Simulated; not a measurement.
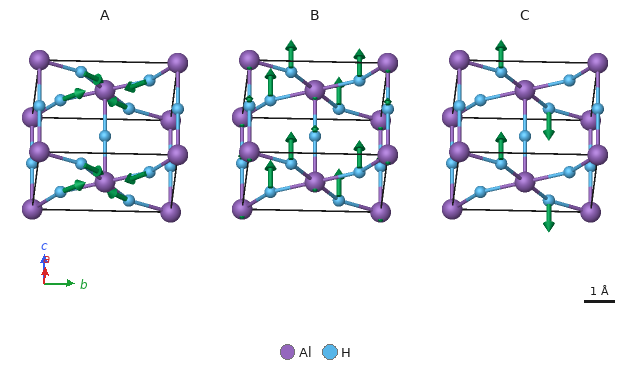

Modes of crystalline AlH$_{3}$ (a generated structure), space group P4/mbm (No. 127), at the zone centre (one member of each degenerate set). Displacements are drawn as green arrows; their common scale and sign are arbitrary. A ball-and-stick model of the cell of the calculation, seen from a free direction.

Computed with DFT PBE, scalar-relativistic, plane waves, PAW.

Frequencies are those without the non-analytic (LO–TO) term.

Q: Give the symmetry species and the selection rules of each.

A: A is A₂g, silent by symmetry (neither infrared- nor Raman-active) (2003 cm⁻¹). B is A₂u, infrared-active by symmetry (540 cm⁻¹). C is E_g, Raman-active by symmetry (666 cm⁻¹). The crystal has a centre of inversion, so no mode is both.

The PBE phonon run behind this took 4.7 min of wall time on one thread of Arm Neoverse V1, with a peak memory of 0.76 GiB. The host was shared with other jobs. The program was a development build.
